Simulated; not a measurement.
System: BeBr2, space group R3m (No. 160), 3 atoms in the cell, 3R (MoS2) bulk type, hydrostatic strain +0.5%.

Space group R3m:H (No. 160). a = 3.448 Å, b = 3.448 Å, c = 19.424 Å, α = 90.00°, β = 90.00°, γ = 120.00°
| atom | site | symmetry | x | y | z |
| --- | --- | --- | --- | --- | --- |
| Be | 3a | 3m | 0.6667 | 0.3333 | 0.3333 |
| Br | 3a | 3m | 0.3333 | 0.6667 | 0.2545 |
| Br | 3a | 3m | 0.6667 | 0.3333 | 0.0788 |

Level of theory: DFT, PBE, plane waves, PAW, no spin polarisation, 8×8×8 k mesh, Fermi-Dirac smearing of 0.02 eV.

Predict the main features of the density of states.

There is a gap; over the k points computed it is 3.07 eV (indirect; the smallest direct gap is 3.34 eV). The upper group of valence states starts about 5.5 eV under the valence-band top, with a gap beneath it; it holds about 12 electrons a cell.

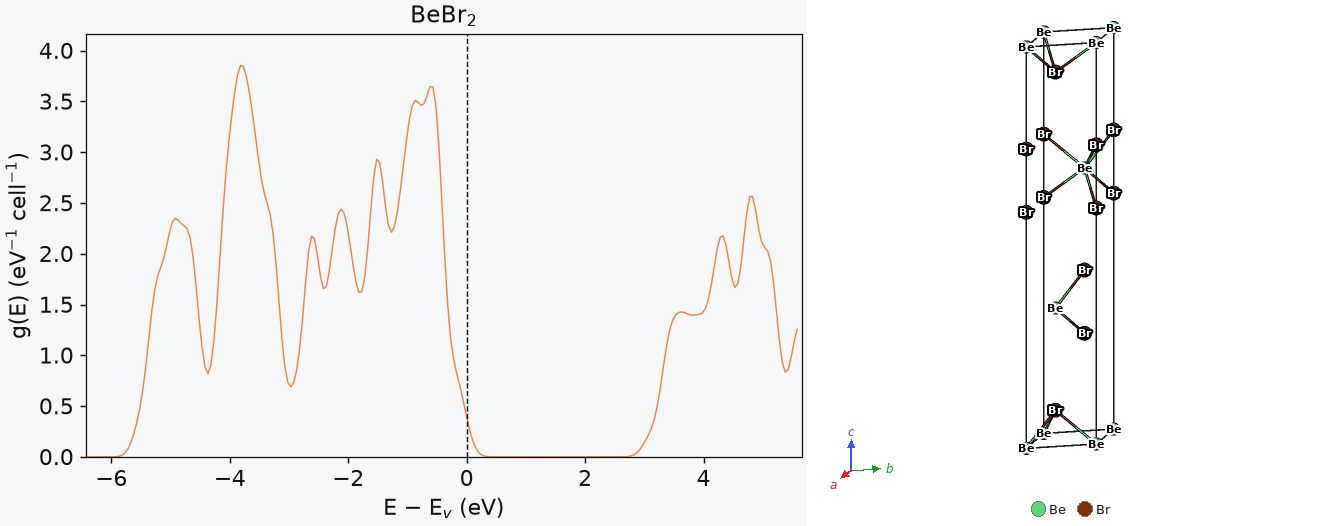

Density of states, beside the structure. Energies are counted from the top of the valence band. The curve is built from the levels of the k mesh with Gaussians 0.3 eV wide, which also blur the band edges.

Time and hardware: the PBE single point behind this (3 atoms in its input) needed 4.2 s of wall time on 2 threads (processor not recorded). The program was a development build.
